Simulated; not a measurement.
# Thickness series of a TaN/SiC/MgB2 junction, part 2 of 6

Wanted: T(E), the conductance and its decay constant for TaN/SiC/MgB2. The lower electrode is TaN rock salt(111), the upper one MgB2 AlB2(0001); the barrier is SiC wurtzite(0001) (whole bilayers). In the first transport cell, after relaxation, the nearest pair of electrode and barrier is Ta–C at 2.13 Å, along the normal, at the lower face and Mg–Si at 2.95 Å, at a slant, at the upper one. All share a net of side 3.108 Å, which strains the lower electrode by -0.6 %, the upper one by +1.2 % and the barrier by +0.6 %, against typed lattice constants near PBE's. The first steps treat the bulk electrodes alone.

PBE DFT, plane waves, PAW files (the session's first sound run).

So far: Starting point; The strained electrode, 6 atoms, electrode TaN rock salt(111).

### 3. The strained electrode, 3 atoms, electrode MgB2 AlB2(0001)

System of this step: MgB2. Symmetry: P6/mmm, No. 191, hexagonal system. The conventional cell has a = 3.108 Å, b = 3.108 Å, c = 3.499 Å, α = 90.00°, β = 90.00°, γ = 120.00°. Mg has 12 B at 2.51 Å nearest. Nearest to B lie 3 B at 1.79 Å and 6 Mg at 2.51 Å. Farther neighbours are not listed.

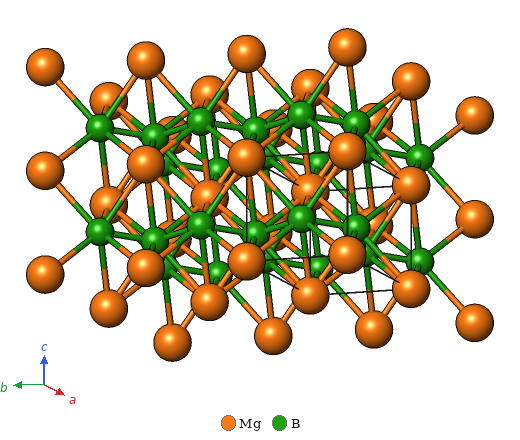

The cell of this step (magnesium orange, boron green). 2×3×2 cells are drawn. Some periodic images of atoms are drawn too.

The electrode is held to the junction's net and relaxed along the normal; its spacing is used for the ideal lead layers.

Contents of input.yaml:

```yaml
crystal:
  lattice:
    - [3.108, 0.0, 0.0]
    - [-1.554, 2.691606955, 0.0]
    - [0.0, 0.0, 3.4994143322]
  atoms:
    - { symbol: Mg, position: [0.0, 0.0, 0.0] }
    - { symbol: B, position: [0.3333333333, 0.6666666667, 0.5] }
    - { symbol: B, position: [0.6666666667, 0.3333333333, 0.5] }
kpoints:
  mp_grid: { grid: [12, 12, 9] }
scf:
  occupations: { method: fermi_dirac, width: 0.1 }
  max_iter: 150
hamiltonian:
  xc: pbe
relax:
  f_tol: 0.01
  max_steps: 40
  cell: { fix: [a, b, angles] }
```

On the command line:

```sh
$ dft run input.yaml --threads 4 --pin off --max-ram 10240MiB --backend cpu --events-out ev --progress --plain --runs-dir out
```

Numbers of over 12 decimals in the logs are rounded to 6 here.

What it wrote:

```text
[...]
Crystal: 3 atoms, lattice volume = 29.274 Å³
Basis set: ecut = 420 eV, 563 PW (Γ), exchange–correlation on 48×48×48 points (8 copies of the dense FFT grid, shifted against one another)
Bands: 12, of which v1, the nominal top of the filled ones, is band 8 counted from 1 (7 counted from 0)
Symmetry: 24 space group operations
[...]
k-points: 95 of 1296
[...]
SCF iter   1: F=—  HF=-2236.025465 eV  |F-HF|=—  |Δ(HF+E_count)|=         —  Δρ=1.11e-3  dr2=2.00e-4  ethr=1.77e-3  ⟨swp⟩=5.0  Hψ=6037  notcnv=0
[...]
SCF iter   6: F=-2236.026259 eV  HF=-2236.026259 eV  |F-HF|=2.25e-9  |Δ(HF+E_count)|=   5.43e-9  Δρ=2.36e-6  dr2=2.73e-9  ethr=5.65e-11  ⟨swp⟩=2.0  Hψ=3778  notcnv=0
SCF 1 converged in 6 iterations: F = -2236.026259 eV  dr2 = 2.73e-9
[...]
relax step   1: F+E_penalty+E_count = -2236.02625927 eV  Δ(F+E_penalty+E_count) = +0.000e0 eV  max|allowed force component| = 1.511e-16 eV/Å  Δτ_max = 0.0000 Å  P = -2.771 GPa  Ω = 29.274 Å³  fix = [a, b, alpha, beta, gamma]  reactions: a -4.601, b -4.601 GPa  (6 SCF iters, dr2 threshold 1.00e-7 eV, accepted)
Crystal: 3 atoms, lattice volume = 29.368 Å³
[...]
SCF iter   3: F=-2236.026440 eV  HF=-2236.026440 eV  |F-HF|=2.45e-8  |Δ(HF+E_count)|=   2.30e-7  Δρ=3.70e-5  dr2=1.66e-7  ethr=1.87e-9  ⟨swp⟩=4.0  Hψ=3513  notcnv=0
SCF 2 converged in 3 iterations: F = -2236.026440 eV  dr2 = 1.66e-7
relax step   2: F+E_penalty+E_count = -2236.02644031 eV  Δ(F+E_penalty+E_count) = -1.810e-4 eV  max|allowed force component| = 2.375e-16 eV/Å  Δτ_max = 0.0000 Å  P = -3.101 GPa  Ω = 29.368 Å³  energy of the carried Pulay correction = -9.246e-5 eV  fix = [a, b, alpha, beta, gamma]  reactions: a -4.679, b -4.679 GPa  (3 SCF iters, dr2 threshold 3.00e-7 eV, accepted)
Crystal: 3 atoms, lattice volume = 29.374 Å³
[...]
SCF iter   4: F=-2236.026435 eV  HF=-2236.026435 eV  |F-HF|=6.18e-11  |Δ(HF+E_count)|=  5.78e-10  Δρ=7.39e-7  dr2=6.89e-11  ethr=4.51e-11  ⟨swp⟩=4.0  Hψ=3473  notcnv=0
SCF 3 converged in 4 iterations: F = -2236.026435 eV  dr2 = 6.89e-11
relax step   3: F+E_penalty+E_count = -2236.02643539 eV  Δ(F+E_penalty+E_count) = +4.915e-6 eV  max|allowed force component| = 7.401e-17 eV/Å  Δτ_max = 0.0000 Å  P = -3.124 GPa  Ω = 29.374 Å³  energy of the carried Pulay correction = -9.839e-5 eV  fix = [a, b, alpha, beta, gamma]  reactions: a -4.687, b -4.687 GPa  (4 SCF iters, dr2 threshold 7.21e-9 eV, accepted)
[...]
SCF iter   4: F=-2236.026526 eV  HF=-2236.026526 eV  |F-HF|=4.55e-12  |Δ(HF+E_count)|=   3.49e-9  Δρ=1.38e-7  dr2=3.60e-12  ethr=1.00e-12  ⟨swp⟩=4.1  Hψ=5204  notcnv=0
SCF 4 converged in 4 iterations: F = -2236.026526 eV  dr2 = 3.60e-12
relax step   4: F+E_penalty+E_count = -2236.02652605 eV  Δ(F+E_penalty+E_count) = -9.066e-5 eV  max|allowed force component| = 4.318e-17 eV/Å  Δτ_max = 0.0000 Å  P = -3.121 GPa  Ω = 29.374 Å³  fix = [a, b, alpha, beta, gamma]  reactions: a -4.685, b -4.685 GPa  stress off target by 7.38e-3 GPa on what of the cell is left free  SCF on the basis re-selected at this cell (its energy is not comparable with the rows above)  (4 SCF iters)
[...]
SCF converged after 4 iterations
Free energy (F): -2236.026526 eV
[...]
Internal energy: -2236.006005 eV  (E = F + TS)
E sigma→0 (E₀):  -2236.016265 eV
Entropy (-TS):   -0.020521 eV (-6.840 meV/atom)
Fermi energy:    9.055125 eV
[...]
--- Stress (GPa, compression-positive) ---
       -4.684787      -0.000000       0.000000
       -0.000000      -4.684787       0.000000
        0.000000       0.000000       0.007377
  P = ⅓ Tr σ = -3.1207 GPa (-31.207 kbar)
--- Relaxed structure (3 steps of the walk, 3 accepted, 1 SCFs on fresh bases) ---
[...]
cell:  # Å, volume = 29.3736 Å³
    - [3.108000, 0, 0.0]
    - [-1.554000, 2.691607, 0.0]
    - [0.0, 0.0, 3.511277]
  atoms:
    - { symbol: Mg, position: [0, 0, 0.0] }
    - { symbol: B, position: [0.333333, 0.666667, 0.500000] }
    - { symbol: B, position: [0.666667, 0.333333, 0.500000] }
```

Elapsed: 1.6 s, on 4 threads of Arm Neoverse V2, shared host; peak memory 0.32 GiB; 5.2 s of CPU time.

The steps of the relaxation:

```tsv
step	energy less that of the first step (eV)	largest force component (eV/Å)	pressure (GPa)	volume (Å³)
1	0.0000	0.0000	-2.77	29.27
2	-0.0002	0.0000	-3.10	29.37
3	-0.0002	0.0000	-3.12	29.37
4*	-0.0003	0.0000	-3.12	29.37
```

Relaxation steps marked * repeat the geometry before them on a plane-wave basis chosen anew for their cell, so energy and pressure can jump there.

Forces are held to the 24 operations that the run works with; a distortion that breaks them can't arise in this run.

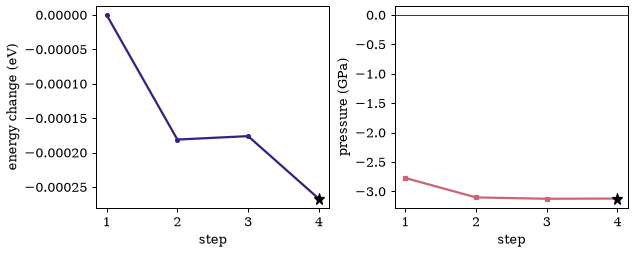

Energy and pressure along the relaxation. Stars mark steps on a basis chosen anew.

```tsv
conventional cell, symmetrised	before	after	change
a (Å)	3.108	3.108	+0.0 %
b (Å)	3.108	3.108	+0.0 %
c (Å)	3.499	3.511	+0.3 %
volume (Å³/atom)	9.76	9.79	+0.3 %
```

The relaxed structure:

```xyz
3
Lattice="3.1080 0.0000 0.0000 -1.5540 2.6916 0.0000 0.0000 0.0000 3.5113" Properties=species:S:1:pos:R:3 pbc="T T T"
Mg    0.0000    0.0000    0.0000
B     0.0000    1.7944    1.7556
B     1.5540    0.8972    1.7556
```

This step gave:

```yaml
free_energy: -2236.0265 eV
fermi_energy: 9.055 eV
pressure: -3.121 GPa
```

### 4. Relaxation

System of this step: TaN/SiC/MgB2. The cell holds 18 atoms: 2 N, 2 Ta, 4 C, 4 Si, 2 Mg and 4 B. Cell: a = 3.108 Å, b = 3.108 Å, c = 37.637 Å, α = 90.0°, β = 90.0°, γ = 120.0°. Vacuum lies along c.

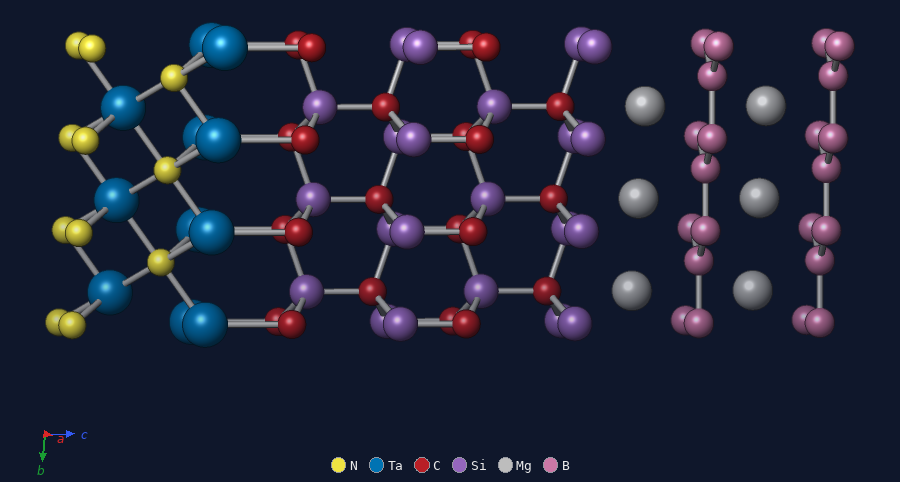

The cell of this step (nitrogen yellow, tantalum blue, carbon red, silicon purple, magnesium light grey, boron pink). Bonds to atoms that aren't drawn are left out. 1×3×1 cells are drawn. Some periodic images of atoms are drawn too.

Tunnelling depends exponentially on distance, so the interfaces are relaxed first. A short slab in vacuum serves: only the barrier and the layers next to it are taken over, and later cells can add or drop layers in the barrier's middle. The dipole correction removes the field that unlike faces would set up across the vacuum.

Contents of input.yaml:

```yaml
crystal:
  lattice:
    - [3.108, 0.0, 0.0]
    - [-1.554, 2.691606955, 0.0]
    - [0.0, 0.0, 37.6367780953]
  atoms:
    - { symbol: "N", position: [0.0, 0.0, 0.2125580457] }
    - { symbol: Ta, position: [0.33333333, 0.66666667, 0.2465917767] }
    - { symbol: "N", position: [0.66666667, 0.33333333, 0.2806255077] }
    - { symbol: Ta, position: [0.0, 0.0, 0.3146592387] }
    - { symbol: C, position: [0.0, 0.0, 0.3813493255] }
    - { symbol: Si, position: [0.33333333, 0.66666667, 0.3978509273] }
    - { symbol: C, position: [0.33333333, 0.66666667, 0.4484290075] }
    - { symbol: Si, position: [0.0, 0.0, 0.4649306093] }
    - { symbol: C, position: [0.0, 0.0, 0.5155086896] }
    - { symbol: Si, position: [0.33333333, 0.66666667, 0.5320102913] }
    - { symbol: C, position: [0.33333333, 0.66666667, 0.5825883716] }
    - { symbol: Si, position: [0.0, 0.0, 0.5990899734] }
    - { symbol: Mg, position: [0.33333333, 0.66666667, 0.6479740783] }
    - { symbol: B, position: [0.66666667, 0.33333333, 0.6944633703] }
    - { symbol: B, position: [0.0, 0.0, 0.6944633703] }
    - { symbol: Mg, position: [0.33333333, 0.66666667, 0.7409526623] }
    - { symbol: B, position: [0.66666667, 0.33333333, 0.7874419543] }
    - { symbol: B, position: [0.0, 0.0, 0.7874419543] }
kpoints:
  mp_grid: { grid: [8, 8, 1] }
scf:
  occupations: { method: fermi_dirac, width: 0.1 }
  max_iter: 150
hamiltonian:
  xc: pbe
efield:
  axis: 3
  dipole_correction: true
relax:
  f_tol: 0.04
  max_steps: 60
output:
  forces: true
```

What it wrote:

```text
[...]
Crystal: 18 atoms, lattice volume = 314.851 Å³
Basis set: ecut = 420 eV, 6113 PW (Γ), exchange–correlation on 48×48×512 points (8 copies of the dense FFT grid, shifted against one another)
Bands: 68, of which v1, the nominal top of the filled ones, is band 50 counted from 1 (49 counted from 0)
Symmetry: 6 space group operations
[...]
k-points: 10 of 64 (time reversal used)
[...]
SCF iter   1: F=—  HF=-28651.566859 eV  |F-HF|=—  |Δ(HF+E_count)|=         —  Δρ=1.26e-2  dr2=4.95e1  ethr=1.77e-3  p=0.027 e·Å  D=1.54e-2 V/Å  ΔV_dip=-0.58 eV  dr2_dipole=4.83e1  V_vac-E_F(+/−)=6.44/7.00 eV  ⟨swp⟩=8.2  Hψ=3585  notcnv=0  defer=39
efield: sawtooth ramp at fractional position 0.9500 (placed from the atoms, in the widest stretch of the axis that holds none; the zero of the levels goes with the place), width 0.1000; the density the first Hamiltonian is built on has a dipole p = 0.027 e·Å; the dipole correction subtracts the counter field D = 1.54e-2 V/Å, which shifts the + side's vacuum level by -0.58 eV against the − side's; the planar-averaged density in the ramp window peaks in size at 7.4e-5 e/Å³
[...]
SCF iter   2: F=—  HF=-28651.563111 eV  |F-HF|=—  |Δ(HF+E_count)|=   3.75e-3  Δρ=1.48e-2  dr2=3.03e1  ethr=1.77e-3  p=0.084 e·Å  D=4.84e-2 V/Å  ΔV_dip=-1.82 eV  dr2_dipole=1.48e1  V_vac-E_F(+/−)=5.84/7.66 eV  ⟨swp⟩=3.2  Hψ=1041  notcnv=0  defer=63
[...]
SCF iter   8: F=-28651.121297 eV  HF=-28651.121316 eV  |F-HF|=1.93e-5  |Δ(HF+E_count)|=   3.02e-6  Δρ=1.98e-5  dr2=1.35e-5  ethr=4.00e-8  p=0.080 e·Å  D=4.60e-2 V/Å  ΔV_dip=-1.73 eV  dr2_dipole=7.16e-6  V_vac-E_F(+/−)=5.89/7.62 eV  ⟨swp⟩=4.8  Hψ=2162  notcnv=0
SCF 1 converged in 8 iterations: F = -28651.121297 eV  dr2 = 1.35e-5
[...]
relax step   1: F+E_penalty+E_count = -28651.12129676 eV  Δ(F+E_penalty+E_count) = +0.000e0 eV  max|allowed force component| = 5.060e0 eV/Å  Δτ_max = 0.0000 Å  (8 SCF iters, dr2 threshold 4.00e-5 eV, accepted)
[...]
SCF iter   1: F=—  HF=-28652.817073 eV  |F-HF|=—  |Δ(HF+E_count)|=         —  Δρ=1.45e-2  dr2=4.55e0  ethr=3.10e-3  p=0.080 e·Å  D=4.60e-2 V/Å  ΔV_dip=-1.73 eV  dr2_dipole=5.14e0  V_vac-E_F(+/−)=5.80/7.53 eV  ⟨swp⟩=5.2  Hψ=1779  notcnv=0  defer=68
efield: sawtooth ramp at fractional position 0.9500 (handed on by an earlier solve), width 0.1000; the density the first Hamiltonian is built on has a dipole p = 0.080 e·Å; the dipole correction subtracts the counter field D = 4.60e-2 V/Å, which shifts the + side's vacuum level by -1.73 eV against the − side's; the planar-averaged density in the ramp window peaks in size at 4.4e-6 e/Å³
[...]
SCF iter   2: F=—  HF=-28652.873034 eV  |F-HF|=—  |Δ(HF+E_count)|=   5.60e-2  Δρ=1.83e-2  dr2=6.01e0  ethr=3.10e-3  p=-0.055 e·Å  D=-3.14e-2 V/Å  ΔV_dip=1.18 eV  dr2_dipole=4.23e0  V_vac-E_F(+/−)=5.94/4.76 eV  ⟨swp⟩=3.9  Hψ=1326  notcnv=0  defer=66
[...]
SCF iter   7: F=-28652.519699 eV  HF=-28652.519759 eV  |F-HF|=5.96e-5  |Δ(HF+E_count)|=   1.48e-5  Δρ=3.31e-5  dr2=3.59e-5  ethr=1.00e-7  p=-0.000 e·Å  D=-1.50e-4 V/Å  ΔV_dip=0.01 eV  dr2_dipole=2.63e-5  V_vac-E_F(+/−)=5.88/5.88 eV  ⟨swp⟩=3.6  Hψ=2671  notcnv=0
SCF 2 converged in 7 iterations: F = -28652.519699 eV  dr2 = 3.59e-5
[...]
relax step   2: F+E_penalty+E_count = -28652.51969896 eV  Δ(F+E_penalty+E_count) = -1.398e0 eV  max|allowed force component| = 1.302e0 eV/Å  Δτ_max = 0.1944 Å  (7 SCF iters, dr2 threshold 1.00e-4 eV, accepted)
[...]
SCF iter   7: F=-28653.020961 eV  HF=-28653.020992 eV  |F-HF|=3.04e-5  |Δ(HF+E_count)|=   2.45e-5  Δρ=7.04e-5  dr2=3.60e-5  ethr=1.00e-7  p=-0.016 e·Å  D=-9.35e-3 V/Å  ΔV_dip=0.35 eV  dr2_dipole=4.84e-8  V_vac-E_F(+/−)=5.87/5.52 eV  ⟨swp⟩=3.3  Hψ=2544  notcnv=0
SCF 3 converged in 7 iterations: F = -28653.020961 eV  dr2 = 3.60e-5
relax step   3: F+E_penalty+E_count = -28653.02096123 eV  Δ(F+E_penalty+E_count) = -5.013e-1 eV  max|allowed force component| = 7.244e-1 eV/Å  Δτ_max = 0.1947 Å  (7 SCF iters, dr2 threshold 1.00e-4 eV, accepted)
[...]
relax step   4: F+E_penalty+E_count = -28653.17448391 eV  Δ(F+E_penalty+E_count) = -1.535e-1 eV  max|allowed force component| = 2.227e-1 eV/Å  Δτ_max = 0.1938 Å  (7 SCF iters, dr2 threshold 3.47e-5 eV, accepted)
[...]
relax step   5: F+E_penalty+E_count = -28653.18118881 eV  Δ(F+E_penalty+E_count) = -6.705e-3 eV  max|allowed force component| = 1.153e-1 eV/Å  Δτ_max = 0.0698 Å  (7 SCF iters, dr2 threshold 4.68e-6 eV, accepted)
SCF iter   1: F=—  HF=-28653.184429 eV  |F-HF|=—  |Δ(HF+E_count)|=         —  Δρ=1.20e-3  dr2=3.07e-2  ethr=1.63e-4  p=-0.010 e·Å  D=-5.96e-3 V/Å  ΔV_dip=0.22 eV  dr2_dipole=1.18e-3  V_vac-E_F(+/−)=5.84/5.62 eV  ⟨swp⟩=2.0  Hψ=1214  notcnv=0  defer=67
[...]
SCF iter   7: F=-28653.182605 eV  HF=-28653.182605 eV  |F-HF|=2.89e-8  |Δ(HF+E_count)|=   4.43e-8  Δρ=1.49e-6  dr2=4.50e-8  ethr=1.00e-10  p=-0.009 e·Å  D=-5.33e-3 V/Å  ΔV_dip=0.20 eV  dr2_dipole=1.20e-8  V_vac-E_F(+/−)=5.84/5.64 eV  ⟨swp⟩=5.0  Hψ=2109  notcnv=0
SCF 6 converged in 7 iterations: F = -28653.182605 eV  dr2 = 4.50e-8
relax step   6: F+E_penalty+E_count = -28653.18260520 eV  Δ(F+E_penalty+E_count) = -1.416e-3 eV  max|allowed force component| = 2.723e-2 eV/Å  Δτ_max = 0.0156 Å  (7 SCF iters, accepted)
SCF converged after 7 iterations
Free energy (F): -28653.182605 eV
[...]
Internal energy: -28653.022554 eV  (E = F + TS)
E sigma→0 (E₀):  -28653.102580 eV
Entropy (-TS):   -0.160051 eV (-8.892 meV/atom)
Fermi energy:    4.829692 eV
Dipole field:    D = -0.005450 V/Å  (p = -0.009482 e·Å, saw-weighted, corrected)
Work function:   Φ+ = 5.8457 eV   Φ− = 5.6407 eV
Levels:          The Fermi level and band energies are counted from a zero that moves with the ramp; work functions are not
[...]
--- Forces (eV/Å), atoms counted from 1 ---
  atom   1  N      0.00000000    -0.00000000     0.00266676
  atom   2  Ta     0.00000000    -0.00000000     0.01074458
  atom   3  N     -0.00000000     0.00000000    -0.02723416
  atom   4  Ta     0.00000000    -0.00000000     0.01001289
  atom   5  C     -0.00000000     0.00000000     0.00138774
  atom   6  Si     0.00000000    -0.00000000    -0.00209026
  atom   7  C      0.00000000    -0.00000000    -0.00336656
  atom   8  Si    -0.00000000     0.00000000     0.00160446
  atom   9  C     -0.00000000     0.00000000     0.00997587
  atom  10  Si     0.00000000    -0.00000000    -0.00252831
  atom  11  C      0.00000000    -0.00000000     0.00107565
  atom  12  Si    -0.00000000     0.00000000    -0.00875226
  atom  13  Mg    -0.00000000     0.00000000     0.00490589
  atom  14  B     -0.00000000     0.00000000     0.00195358
  atom  15  B      0.00000000    -0.00000000    -0.00533697
  atom  16  Mg     0.00000000     0.00000000     0.00431777
  atom  17  B     -0.00000000     0.00000000    -0.00350136
  atom  18  B      0.00000000    -0.00000000     0.00416133
  max |Σ_I F_I| component: 3.36e-6 eV/Å
--- Relaxed structure (6 steps of the walk, 6 accepted, 0 SCFs on fresh bases) ---
  F+E_penalty+E_count = -28653.18260520 eV   max|allowed force component| = 2.723e-2 eV/Å
  atoms:
    - { symbol: N, position: [-4.05099464073775e-18, 2.250143406952083e-17, 0.221779] }
    - { symbol: Ta, position: [0.333333, 0.666667, 0.246251] }
    - { symbol: N, position: [0.666667, 0.333333, 0.281788] }
    - { symbol: Ta, position: [-1.259316329690195e-17, 2.2501434069520825e-17, 0.317526] }
    - { symbol: C, position: [-2.6209526029926127e-17, 2.2501434069520825e-17, 0.374088] }
    - { symbol: Si, position: [0.333333, 0.666667, 0.389651] }
    - { symbol: C, position: [0.333333, 0.666667, 0.440882] }
    - { symbol: Si, position: [-2.681668222348112e-17, 2.2501434069520825e-17, 0.457218] }
    - { symbol: C, position: [-2.6397521149120755e-17, 2.2501434069520825e-17, 0.508108] }
    - { symbol: Si, position: [0.333333, 0.666667, 0.524560] }
    - { symbol: C, position: [0.333333, 0.666667, 0.575455] }
    - { symbol: Si, position: [-2.4877480909458122e-17, 2.250143406952083e-17, 0.592820] }
    - { symbol: Mg, position: [0.333333, 0.666667, 0.654911] }
    - { symbol: B, position: [0.666667, 0.333333, 0.702081] }
    - { symbol: B, position: [-5.879209437339776e-18, 2.2501434069520822e-17, 0.702324] }
    - { symbol: Mg, position: [0.333333, 0.666667, 0.749630] }
    - { symbol: B, position: [0.666667, 0.333333, 0.795032] }
    - { symbol: B, position: [-6.5214247711054925e-18, 2.2501434069520822e-17, 0.794825] }
```

Elapsed: 25 s, on 4 threads; peak memory 0.88 GiB.

[end of part 2 of 6]

[Logs are printed without paths, hosts, clocks, repeated set-up lines and the standing remarks that a program may print on its own settings, such as how far it seeks lower states.]

[Hosts, paths, dates, database ids (printed as entryN), source tags and the programs' standing remarks are cut or masked in the printed files.]
